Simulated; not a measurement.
System: LaMg2.

The calculation's input:

```
crystal:
  lattice:
    - [6.2133463723, 0.0, 0.0]
    - [-3.1066731861, 5.3809158009, 0.0]
    - [3.1066731861, 1.7936386003, 5.0731760691]
  atoms:
    - { symbol: La, position: [0.5, 0.25, 0.25] }
    - { symbol: La, position: [0.0, 0.5, 0.5] }
    - { symbol: Mg, position: [0.75, 0.875, 0.375] }
    - { symbol: Mg, position: [0.25, 0.875, 0.875] }
    - { symbol: Mg, position: [0.25, 0.375, 0.875] }
    - { symbol: Mg, position: [0.75, 0.875, 0.875] }
basis:
  ecutwfc: 420
kpoints:
  mp_grid: { grid: [6, 6, 7] }
hamiltonian:
  xc: pbe
scf:
  occupations: { method: gaussian, width: 0.1 }
output:
  forces: true
  stress: true
  eigenvalues: true
  write_density: true
  write_potential: true
  elf: true
  volumetric_format: npy
```

Launched as:

```sh
dft run input.yaml --threads 4 --pin off --max-ram 10240MiB --backend cpu --events-out ev --progress --plain --runs-dir out
```

Below, planes, directions and counts refer to the conventional cell (a = 8.79 Å, b = 8.79 Å, c = 8.79 Å, α = 90.00°, β = 90.00°, γ = 90.00°).

Space group Fd-3m; a generated structure, not necessarily the stable one; built by placing these elements on a known structure type.

Method: DFT PBE, scalar-relativistic, plane waves, PAW.

Predict the valence pseudo-density and electron localisation function between the atoms.

Mg–Mg (3.11 Å): the density is about 0.11 e/Å³ at the midpoint; the ELF reaches about 0.60 near the midpoint.
La–Mg (3.64 Å): the density is about 0.09 e/Å³ at the midpoint; the ELF is about 0.25 at the midpoint (no localised pair shows between them).
La–La (3.80 Å): ρ is about 0.07 e/Å³ halfway; the ELF is about 0.05 at the midpoint; no shared electron pair shows on this line.

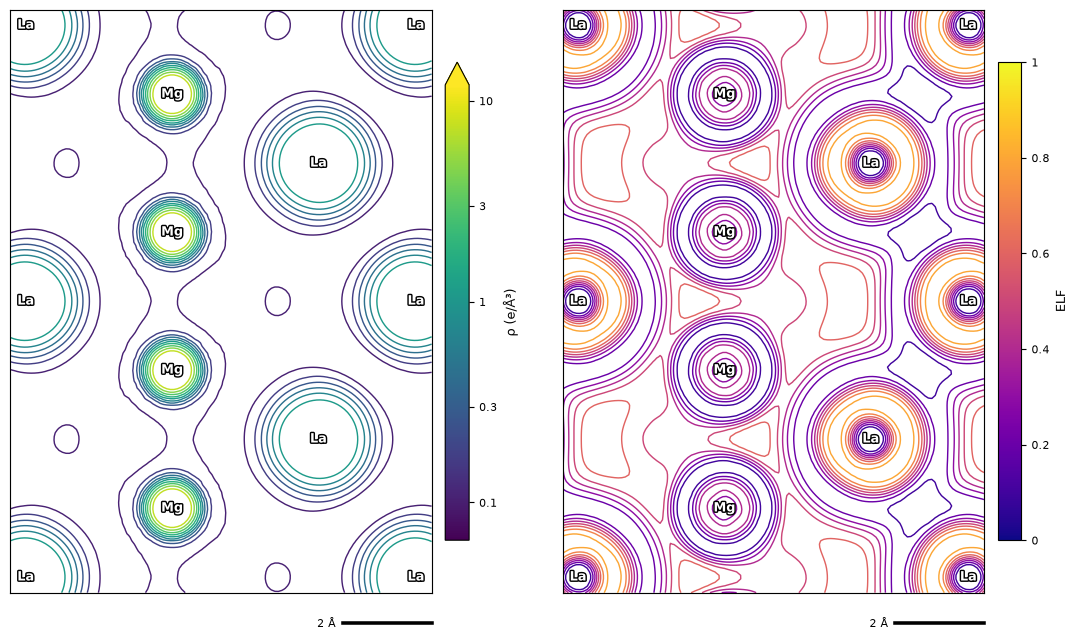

Computed valence pseudo-density and electron localisation function on the (110) plane of the conventional cell, in this order. 

Core electrons are frozen (PAW), and the valence fields are smoothed inside the atomic spheres.

Time and hardware: the PBE single point behind this (6 atoms in its input) took 6.2 s of wall time on 4 threads of Intel Xeon Platinum 8375C (Ice Lake), with a peak memory of 0.8 GiB. The host was shared, and the program was a development build.
